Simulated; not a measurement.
## Run report: Zn$_{2}$Si$_{2}$N, geometry relaxation

The run: geometry relaxation of Zn$_{2}$Si$_{2}$N (P4/mmm, 5 atoms in the cell). Method and program: DFT, PBE, plane waves, PAW.

The structure was made by a generator, so it may or may not be a known phase. The run did not end well. Figures and captions count atoms from 1; the log counts them from 0 in places.

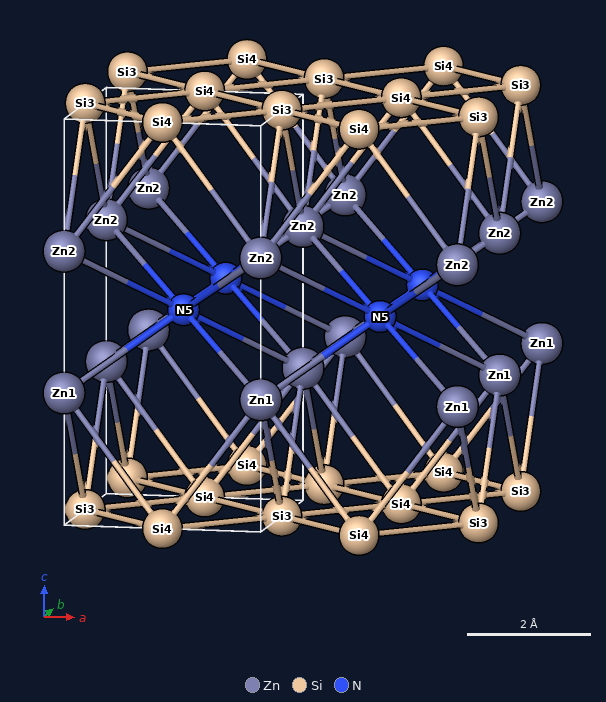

*The starting structure (ball-and-stick view of the cell of the calculation, repeated 2 × 2 × 1, seen slightly off an axis; atoms are numbered from 1 in the order of the input).*

**Input file**
```yaml
crystal:
  lattice:
    - [3.2925779822, 0.0, 0.0]
    - [0.0, 3.2925779822, 0.0]
    - [0.0, 0.0, 6.7358254275]
  atoms:
    - { symbol: Zn, position: [0.0, 0.0, 0.3254780647] }
    - { symbol: Zn, position: [0.0, 0.0, 0.6745219353] }
    - { symbol: Si, position: [0.0, 0.5, 0.0] }
    - { symbol: Si, position: [0.5, 0.0, 0.0] }
    - { symbol: "N", position: [0.5, 0.5, 0.5] }
  symmetry: { detect: false }
basis:
  ecutwfc: 420
kpoints:
  mp_grid: { grid: [12, 12, 6] }
hamiltonian:
  xc: pbe
scf:
  occupations: { method: gaussian, width: 0.1 }
output:
  forces: true
  eigenvalues: true
  stress: true
relax:
  adjacent_minimum: "off"
  f_tol: 0.01
  max_steps: 80
  cell: { stress_tol: 0.05 }
```

Machine: 1 thread of Intel Xeon (Granite Rapids), 192 GiB of memory available, shared host.

Run as:
```bash
dft run input.yaml --threads 1 --pin off --max-ram 2560MiB --backend cpu --events-out ev --progress --plain --runs-dir out
```

**What the program printed**
```
the start keeps a symmetry that the run doesn't impose, so 5 atoms are moved at random by 1.00e-2 Å, to let the relaxation leave a saddle point. relax.escape_saddle: false keeps them in place
Engine: dft, x86_64-unknown-linux-gnu
Pseudopotentials: kind: paw
Pseudopotential: Zn, paw, valence charge 12, recommended cutoff 420 eV (normal), Zn.paw
Pseudopotential: Si, paw, valence charge 4, recommended cutoff 420 eV (normal), Si.paw
Pseudopotential: N, paw, valence charge 5, recommended cutoff 420 eV (normal), N.paw
Functional definition: PBE
  parameter kappa = 0.804
  parameter beta = 0.06672455060314922
  exchange = pbe_x(kappa = kappa, mu = beta*pi^2/3)
  correlation = pbe_c(beta = beta)
Crystal: 5 atoms, lattice volume = 73.024 Å³
Basis set: ecut = 420 eV, 1455 PW (Γ), exchange–correlation on 48×48×96 points (8 copies of the dense FFT grid, shifted against one another)
Bands: 24, of which v1, the nominal top of the filled ones, is band 19 counted from 1 (18 counted from 0)
Symmetry: 1 space group operations
k-points: 436 of 864 (time reversal used)
Non-local potential: Zn, projectors of the file, l = 0: 2, l = 1: 2, l = 2: 3, l = 3: 1
Non-local potential: Si, projectors of the file, l = 0: 2, l = 1: 2, l = 2: 2
Non-local potential: N, projectors of the file, l = 0: 2, l = 1: 2, l = 2: 1
PAW form: soft (Blöchl's): semilocal exchange-correlation on the pseudo side does not see the compensation charge
PAW one-centre angular grid: Zn, 590 points (default); XC on 64 Gauss nodes
PAW one-centre angular grid: Si, 110 points (default); XC on 64 Gauss nodes
PAW one-centre angular grid: N, 110 points (default); XC on 64 Gauss nodes
Initial density: superposition of atomic densities (neutral atoms: chi_scale 0, normalization atom), corrected by the library's trained network
Initial wavefunctions: pseudopotential atomic-orbital guess
Functional: x = pbe(κ = 0.804, μ = 0.2195149727645171), c = pbe(β = 0.06672455060314922)
SCF iter   1: F=—  HF=-8289.232844 eV  |F-HF|=—  |Δ(HF+E_count)|=         —  Δρ=4.98e-3  dr2=1.64e-2  ethr=1.77e-3  ⟨swp⟩=5.4  Hψ=49798  notcnv=0
preconditioner: auto → Kerker (q_TF=auto, 2.436 Å⁻¹)  [metal: Δε(μ)=0.016 eV  Ē_g=9.246 eV  σ=0.100 eV  W_gap=0.09  n_scr=16 (ndim 8)  ℏωp=26.4 eV  f_vac=0.000  D(μ)=2.48/eV (n_scr^D=16)]
SCF iter   2: F=—  HF=-8289.232428 eV  |F-HF|=—  |Δ(HF+E_count)|=   4.16e-4  Δρ=2.62e-3  dr2=4.01e-3  ethr=4.43e-5  ⟨swp⟩=1.2  Hψ=14207  notcnv=0
SCF iter   3: F=—  HF=-8289.231934 eV  |F-HF|=—  |Δ(HF+E_count)|=   4.94e-4  Δρ=5.52e-4  dr2=3.75e-4  ethr=1.08e-5  ⟨swp⟩=2.5  Hψ=18195  notcnv=0
SCF iter   4: F=—  HF=-8289.231896 eV  |F-HF|=—  |Δ(HF+E_count)|=   3.86e-5  Δρ=2.87e-4  dr2=7.06e-5  ethr=1.01e-6  ⟨swp⟩=2.0  Hψ=14762  notcnv=0
SCF iter   5: F=—  HF=-8289.231916 eV  |F-HF|=—  |Δ(HF+E_count)|=   2.02e-5  Δρ=1.39e-4  dr2=2.16e-5  ethr=1.91e-7  ⟨swp⟩=2.0  Hψ=14768  notcnv=0
SCF iter   6: F=—  HF=-8289.231914 eV  |F-HF|=—  |Δ(HF+E_count)|=   2.17e-6  Δρ=2.70e-5  dr2=6.53e-7  ethr=5.83e-8  ⟨swp⟩=2.6  Hψ=17268  notcnv=0
SCF iter   7: F=-8289.231914 eV  HF=-8289.231914 eV  |F-HF|=6.45e-9  |Δ(HF+E_count)|=   7.13e-8  Δρ=5.14e-6  dr2=2.38e-8  ethr=2.70e-10  ⟨swp⟩=7.5  Hψ=46414  notcnv=0
SCF 1 converged in 7 iterations: F = -8289.231914 eV  dr2 = 2.38e-8
  greatest PAW one-centre occupation: 0.986 electrons in one spin orbital (limit 2), on the Zn atom at site 1 (counted from 0), in its partial waves of l = 2
relax step   1: F+E_penalty+E_count = -8289.23191368 eV  Δ(F+E_penalty+E_count) = +0.000e0 eV  max|allowed force component| = 1.013e-1 eV/Å  Δτ_max = 0.0000 Å  P = +0.027 GPa  Ω = 73.024 Å³  (7 SCF iters, dr2 threshold 1.00e-7 eV, accepted)
Crystal: 5 atoms, lattice volume = 73.031 Å³
Initial density: handed on by an earlier stage of this run
Initial wavefunctions: those handed on with the density
iter 1 solved again at ethr=9.27e-7 eV; its pass at ethr=3.10e-3 eV (dr2=3.43e-4 eV) is discarded
SCF iter   1: F=—  HF=-8289.233696 eV  |F-HF|=—  |Δ(HF+E_count)|=         —  Δρ=5.40e-4  dr2=3.80e-4  ethr=9.27e-7  ⟨swp⟩=2.1  Hψ=54923  notcnv=0
preconditioner: auto → Kerker (q_TF=auto, 2.436 Å⁻¹)  [metal: Δε(μ)=0.031 eV  Ē_g=9.237 eV  σ=0.100 eV  W_gap=0.17  n_scr=16 (ndim 8)  ℏωp=26.4 eV  f_vac=0.000  D(μ)=2.58/eV (n_scr^D=16)]
SCF iter   2: F=—  HF=-8289.233688 eV  |F-HF|=—  |Δ(HF+E_count)|=   7.62e-6  Δρ=2.87e-4  dr2=1.41e-4  ethr=9.27e-7  ⟨swp⟩=1.0  Hψ=10464  notcnv=0
SCF iter   3: F=—  HF=-8289.233671 eV  |F-HF|=—  |Δ(HF+E_count)|=   1.77e-5  Δρ=8.25e-5  dr2=4.39e-6  ethr=3.81e-7  ⟨swp⟩=2.1  Hψ=17451  notcnv=0
SCF iter   4: F=—  HF=-8289.233669 eV  |F-HF|=—  |Δ(HF+E_count)|=   2.01e-6  Δρ=3.51e-5  dr2=1.26e-6  ethr=1.19e-8  ⟨swp⟩=2.0  Hψ=16059  notcnv=0
iter 5 did not close the SCF: its close was put off for the readings that it lacked (scf_convergence_deferred on its scf_iter line)
SCF iter   5: F=-8289.233668 eV  HF=-8289.233668 eV  |F-HF|=1.32e-7  |Δ(HF+E_count)|=   2.46e-7  Δρ=1.25e-5  dr2=1.61e-7  ethr=3.42e-9  ⟨swp⟩=2.0  Hψ=17503  notcnv=0
SCF iter   6: F=-8289.233668 eV  HF=-8289.233668 eV  |F-HF|=3.80e-9  |Δ(HF+E_count)|=   2.73e-8  Δρ=2.53e-6  dr2=6.30e-9  ethr=4.36e-10  ⟨swp⟩=2.5  Hψ=38364  notcnv=0
SCF 2 converged in 6 iterations: F = -8289.233668 eV  dr2 = 6.30e-9
relax step   2: F+E_penalty+E_count = -8289.23366840 eV  Δ(F+E_penalty+E_count) = -1.755e-3 eV  max|allowed force component| = 5.146e-2 eV/Å  Δτ_max = 0.0048 Å  P = -0.033 GPa  Ω = 73.031 Å³  energy of the carried Pulay correction = -9.563e-6 eV  (6 SCF iters, dr2 threshold 5.00e-7 eV, accepted)
Crystal: 5 atoms, lattice volume = 73.016 Å³
Basis set: ecut = 420 eV, 1441 PW (Γ), exchange–correlation on 48×48×96 points (8 copies of the dense FFT grid, shifted against one another)
iter 1 solved again at ethr=4.07e-5 eV; its pass at ethr=3.10e-3 eV (dr2=1.51e-2 eV) is discarded
SCF iter   1: F=—  HF=-8289.255199 eV  |F-HF|=—  |Δ(HF+E_count)|=         —  Δρ=4.73e-3  dr2=1.60e-2  ethr=4.07e-5  ⟨swp⟩=1.6  Hψ=63072  notcnv=0
preconditioner: auto → Kerker (q_TF=auto, 2.436 Å⁻¹)  [metal: Δε(μ)=0.002 eV  Ē_g=9.259 eV  σ=0.100 eV  W_gap=0.01  n_scr=16 (ndim 8)  ℏωp=26.4 eV  f_vac=0.000  D(μ)=2.49/eV (n_scr^D=16)]
SCF iter   2: F=—  HF=-8289.253350 eV  |F-HF|=—  |Δ(HF+E_count)|=   1.85e-3  Δρ=2.48e-3  dr2=5.55e-3  ethr=4.07e-5  ⟨swp⟩=1.0  Hψ=10464  notcnv=0
SCF iter   3: F=—  HF=-8289.252830 eV  |F-HF|=—  |Δ(HF+E_count)|=   5.20e-4  Δρ=4.38e-4  dr2=1.50e-4  ethr=1.50e-5  ⟨swp⟩=2.2  Hψ=18399  notcnv=0
SCF iter   4: F=—  HF=-8289.252819 eV  |F-HF|=—  |Δ(HF+E_count)|=   1.16e-5  Δρ=3.56e-4  dr2=7.26e-5  ethr=4.04e-7  ⟨swp⟩=2.0  Hψ=17649  notcnv=0
SCF iter   5: F=—  HF=-8289.252785 eV  |F-HF|=—  |Δ(HF+E_count)|=   3.39e-5  Δρ=6.77e-5  dr2=3.16e-6  ethr=1.96e-7  ⟨swp⟩=2.1  Hψ=16646  notcnv=0
SCF iter   6: F=-8289.252785 eV  HF=-8289.252785 eV  |F-HF|=9.25e-8  |Δ(HF+E_count)|=   5.56e-7  Δρ=1.68e-5  dr2=2.71e-7  ethr=1.15e-9  ⟨swp⟩=7.3  Hψ=58772  notcnv=0
SCF 3 converged in 6 iterations: F = -8289.252785 eV  dr2 = 2.71e-7
relax step   3: F+E_penalty+E_count = -8289.25278512 eV  Δ(F+E_penalty+E_count) = -1.912e-2 eV  max|allowed force component| = 3.198e-1 eV/Å  Δτ_max = 0.0541 Å  P = -0.200 GPa  Ω = 73.016 Å³  energy of the carried Pulay correction = +9.320e-6 eV  (6 SCF iters, dr2 threshold 4.27e-7 eV, accepted)
```

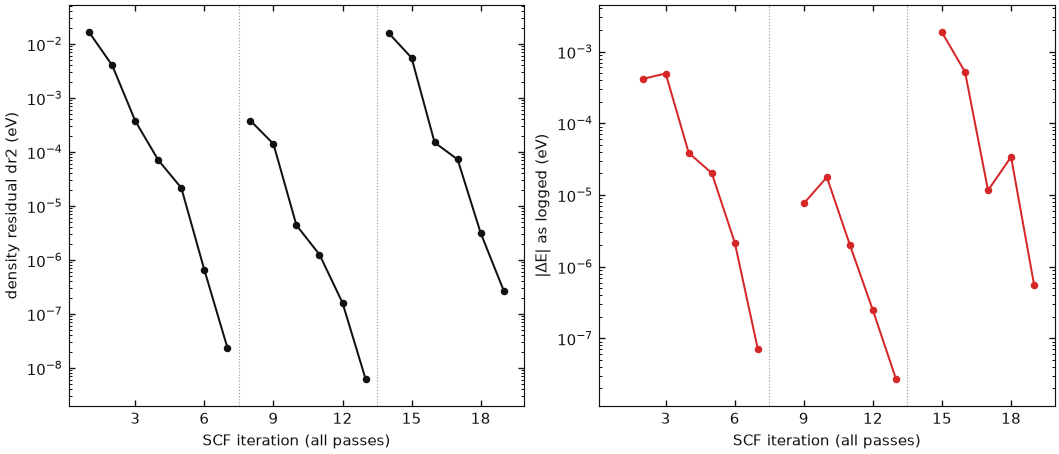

*Convergence of the self-consistent field: density residual dr2 and size of the energy change against the SCF iteration. The dotted lines part the SCF passes of the relaxation: geometry steps, rejected trials and re-solves on a re-selected basis.*

The passes take 7, 6 and 6 iterations.

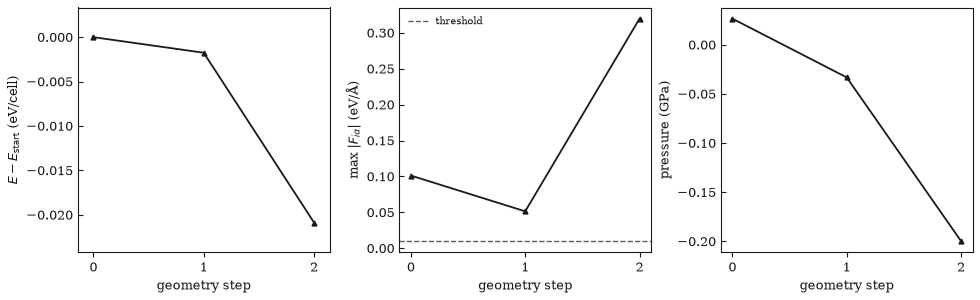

*Progress of the relaxation, step by step (the first geometry is step 0 here and step 1 in the log).*

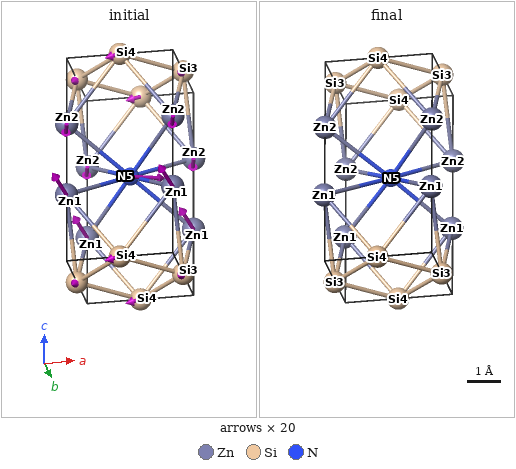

*Before (left) and after (right) the relaxation, at one scale (ball-and-stick view of the cell of the calculation, seen at an oblique angle). The pink arrows give the displacements (without the part carried along by the change of the cell), magnified 20 times.*

The run was cut off at its time limit before the relaxation converged, so the last structure is only a point on the way. The energy falls by 20.9 meV per cell of the calculation in 2 geometry steps. The largest force component goes from 0.1 to 0.32 eV/Å. Pressure: 0.03 GPa at the start and −0.20 GPa at the end. The atom that moves furthest relative to the cell is N5 (0.059 Å). Largest moves by element: N 0.059 Å, Zn 0.051 Å, Si 0.025 Å. The drawn cell changes at constant volume: a 3.293 → 3.315 Å (+0.7 %), b 3.293 → 3.316 Å (+0.7 %), c 6.736 → 6.644 Å (−1.4 %), α 90.0° → 88.6°. Among the contacts that change: Zn1–N5 2.624 → 2.735 Å, Zn2–N5 2.613 → 2.667 Å, Si3–Si4 2.323 → 2.356 Å, Zn2–Si3 2.741 → 2.717 Å. The space group stays P1 (No. 1). (Atoms are counted from 1 in the order of the input.)

```
Step cancelled. What follows is not a result of the run: it is the report of the last solve that finished, which converged after 6 SCF iterations.
Free energy (F): -8289.252785 eV
Harris-Foulkes:  -8289.252785 eV  (|F-HF|=9.25e-8)
Internal energy: -8289.239863 eV  (E = F + TS)
E sigma→0 (E₀):  -8289.246324 eV
Entropy (-TS):   -0.012922 eV (-2.584 meV/atom)
Fermi energy:    8.784195 eV
--- Per-component energies (eV) ---
  E_band       = 93.902035
  E_kinetic    = 465.367974
  E_local      = -4028.511822  (includes V_loc(G=0)·N_el)
  E_nonlocal   = 1326.292045
  E_hartree    = 1708.715522
  E_xc         = -443.152140
  E_vxc        = -271.436927  (∫ρ·V_xc dr)
  E_paw        = -4806.309689  (= ΣΔE_a)
  E_vpaw       = -815.247638  (= ΣTr[D̂ρ^β])
  E_aug_tail   = -0.000609  (compensation charges beyond the density's cutoff)
  E_ewald      = -2511.641142
  E_smearing   = -0.012922  (= −TS)
  E_closure    = 0.000000  (closes the sum)
  Σ components = -8289.252785   (vs F -8289.252785, Δ=0.00e0)
--- Forces (eV/Å), atoms counted from 1 ---
  atom   1  Zn    -0.13561302    -0.31977462    -0.30318059
  atom   2  Zn    -0.11313929     0.16010722     0.24082977
  atom   3  Si    -0.13363083     0.01526811     0.03967487
  atom   4  Si     0.08849481    -0.04643827     0.03995882
  atom   5  N      0.29382482     0.19080709    -0.01738221
  max |Σ_I F_I| component: 9.93e-5 eV/Å
--- Stress (GPa, compression-positive) ---
       -1.433344      -0.002133       0.062754
       -0.002133      -1.376911       1.109639
        0.062754       1.109646       1.606409
  P = ⅓ Tr σ = -0.4013 GPa (-4.013 kbar)
--- Band table (eV; the first three rows and the last of 436) ---
  k-point 0: bands = ["-4.8500", "-3.8074", "1.1350", "1.4333", "1.4395", "1.5723", "1.6026", "1.7272", "1.9334", "1.9937", "1.9972", "2.0155", "2.0427", "6.4907", "6.9553", "6.9625", "8.0945", "8.3511", "8.3628", "9.9912", "10.5792", "12.7199", "14.0422", "14.8207"]
  k-point 1: bands = ["-4.7938", "-3.8957", "1.0742", "1.4418", "1.4482", "1.5761", "1.7085", "1.7249", "1.9333", "1.9815", "1.9851", "2.0150", "2.1307", "6.3048", "7.0084", "7.0123", "8.1411", "8.2880", "8.3336", "9.9926", "10.4861", "12.3608", "14.0186", "15.0865"]
  k-point 2: bands = ["-4.6337", "-4.1177", "1.0111", "1.4594", "1.4669", "1.5833", "1.7171", "1.7848", "1.9316", "1.9553", "1.9610", "2.0141", "2.4166", "5.9302", "7.1205", "7.1245", "8.1066", "8.1476", "8.3834", "9.9953", "10.2364", "12.0567", "13.9726", "15.2293"]
  k-point 435: bands = ["-3.2972", "1.0122", "1.0662", "1.1095", "1.1388", "1.2279", "1.2473", "1.5539", "2.0159", "2.0431", "2.0765", "2.8257", "2.9944", "3.0170", "3.0484", "5.3462", "5.3568", "6.7383", "8.3042", "9.5854", "9.6145", "10.6275", "12.2489", "13.0591"]
End of that report.
Error: SIGTERM received: cancelled by the caller after 3 completed ionic steps
```

**Trajectory as extended XYZ (Å, eV, eV/Å), 3 frames, from step=1 to step=3**
```
5
Lattice="3.2926 0.0000 0.0000 0.0000 3.2926 0.0000 0.0000 0.0000 6.7358" Properties=species:S:1:pos:R:3:forces:R:3 step=1 energy=-8289.23191 pressure_GPa=0.03
Zn    0.0009   -0.0097    2.1903   -0.0090  -0.0252   0.1013
Zn    0.0019    0.0088    4.5477   -0.0070   0.0147  -0.0795
Si   -0.0043    1.6546    0.0036    0.0674  -0.0254  -0.0135
Si    1.6475    0.0066    0.0074   -0.0716   0.0228  -0.0092
N     1.6523    1.6501    3.3749    0.0202   0.0131   0.0010
5
Lattice="3.2961 0.0000 0.0002 0.0000 3.2962 0.0044 0.0005 0.0090 6.7219" Properties=species:S:1:pos:R:3:forces:R:3 step=2 energy=-8289.23367 pressure_GPa=-0.03
Zn    0.0001   -0.0106    2.1886   -0.0192  -0.0515   0.0404
Zn    0.0016    0.0178    4.5372   -0.0150   0.0290  -0.0314
Si   -0.0041    1.6551    0.0042    0.0365  -0.0164  -0.0056
Si    1.6470    0.0062    0.0062   -0.0431   0.0122  -0.0015
N     1.6580    1.6590    3.3716    0.0408   0.0267  -0.0019
5
Lattice="3.3154 0.0002 0.0022 0.0002 3.3158 0.0402 0.0044 0.0822 6.6431" Properties=species:S:1:pos:R:3:forces:R:3 step=3 energy=-8289.25279 pressure_GPa=-0.20
Zn   -0.0107   -0.0291    2.1783   -0.1356  -0.3198  -0.3032
Zn   -0.0034    0.0973    4.4784   -0.1131   0.1601   0.2408
Si   -0.0093    1.6535    0.0135   -0.1336   0.0153   0.0397
Si    1.6367   -0.0002    0.0002    0.0885  -0.0464   0.0400
N     1.7147    1.7360    3.3568    0.2938   0.1908  -0.0174
```

**Outcome**

- outcome: stopped at the time limit
- space group (tolerance 0.01 Å): P4/mmm (123) → P1 (1)
- final cell: a = 3.315 Å, b = 3.316 Å, c = 6.644 Å, α = 88.60°, β = 89.92°, γ = 89.99°
- wall time: 1.8 min
- peak memory: 0.93 GiB

Settings noted for this run: crystal.symmetry set to {"detect": false}. The run was cut off by its time limit, so the output is incomplete.
